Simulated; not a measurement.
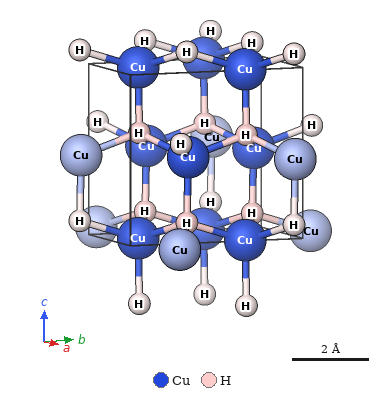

A ball-and-stick rendering, viewed slightly off an axis. The lines enclose the conventional unit cell; boundary atoms appear with their images. Outside the box, the atoms bonded to those within are drawn, in fainter colours.

CuH, space group Cmc2_1 (No. 36), a = 2.973 Å, b = 4.903 Å, c = 4.538 Å, α = 90.00°, β = 90.00°, γ = 90.00°. Starting structure: a structure type filled with these elements by a generator (whether the compound takes this form wasn't checked). The cell was then strained or its atoms displaced on purpose. It went into a calculation with the program.

This one geometry was computed with an electronic-structure code (DFT, plane waves, PAW) at three levels of theory: r2SCAN, HSE06 and PBE. It was relaxed with r2SCAN and then strained.

**Which level gives the highest pressure at this volume, and what does that say about its equilibrium volume?**

Highest: HSE06 (-1.8 GPa) and PBE (-2.0 GPa), which points to the largest equilibrium volume. Lowest, with the smallest volume: r2SCAN (-5.1 GPa). Levels within 0.5 GPa of each other can't be told apart.

**How does the band gap change with the level of theory?**

PBE: a gap of 0.71 eV, indirect; r2SCAN: a gap of 0.90 eV, indirect; HSE06: a gap of 1.67 eV, indirect.

**Collect the results in a table.**

| level | cutoff (eV) | k-mesh of the run's cell | gap (eV) | pressure (GPa) |
| --- | --- | --- | --- | --- |
| r2SCAN | 500 | 12×12×6 | 0.90 | -5.1 |
| HSE06 | 420 | 9×9×4 | 1.67 | -1.8 |
| PBE | 420 | 12×12×6 | 0.71 | -2.0 |

Gaps are taken on the k-mesh or band path of each run.

Wall time of the runs with 4 atoms in the input: PBE single point, 15 s; r2SCAN single point, 34 s; HSE06 single point, 6.3 min. They ran on 2 threads (processor not recorded). Launch command: `dft run input.yaml --threads 2 --pin off --max-ram 2211MiB --backend cpu --events-out ev --progress --plain --runs-dir out`. Each time covers all that its run computed. The program was a development build.
